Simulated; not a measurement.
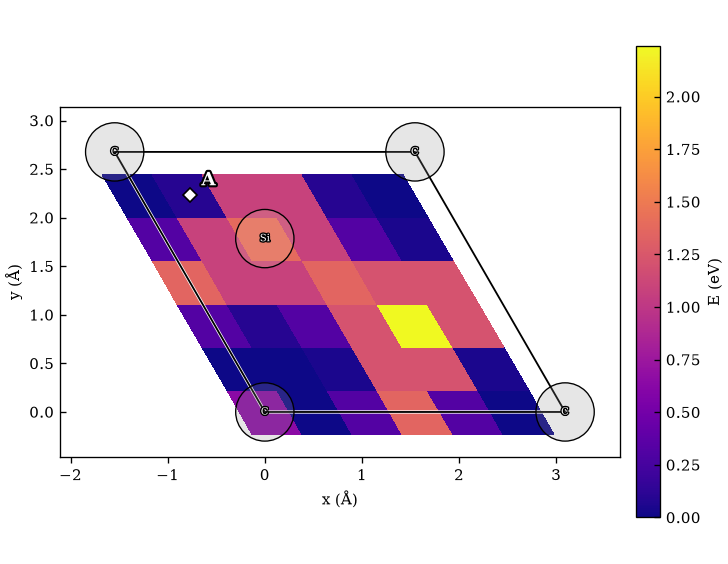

N on a two-dimensional sheet of SiC of the honeycomb type (2 atoms of substrate and one adsorbate in a 1 × 1 cell). 
- N is moved over the surface cell; relaxed at each place: the height of the adsorbate's atoms; substrate rigid; the origin of the map has the adsorbate above C1.
- Places are given modulo a cell vector. The map is drawn in real space over the plane of the surface.
- Grid: 6 × 6 points; 10 points were computed and 26 follow by symmetry.
- All energies are given in eV relative to the lowest grid point.
- Energies and slopes of some neighbouring points disagree (a jump in structure or state, or too coarse a mesh). The magnetic moment jumps between some neighbouring points. With one adsorbate in each 1 × 1 cell, its nearest image is 3.1 Å away, so neighbouring adsorbates interact.
- Level of theory: DFT PBE+D3(BJ), scalar-relativistic, plane waves, PAW. Settings: cutoff 420 eV, k-mesh 9×9×1, gaussian smearing 0.05 eV, spin-polarised.

Drawn: one coloured cell a grid point, labelled circles for the atoms of the top layer, the outline of one cell of the plane, the point A.

Question: Which way does the force act at A, and how strong is it?

Answer: A, at (1/6, 5/6) of the cell vectors, is not a stationary point. The computed force is 2.4 eV/Å in the plane, pointing up and left in the picture (components −2.1 and 1.2 eV/Å).

Run time: the run behind this (3 atoms in its input) took 7 min of wall time on one thread of Intel Xeon 6975P-C (Granite Rapids). The command was `dft run input.yaml --threads 1 --pin off --max-ram 3072MiB --backend cpu --events-out ev --progress --plain --runs-dir out`. The host was shared, so the time is rough. The program was a development build.
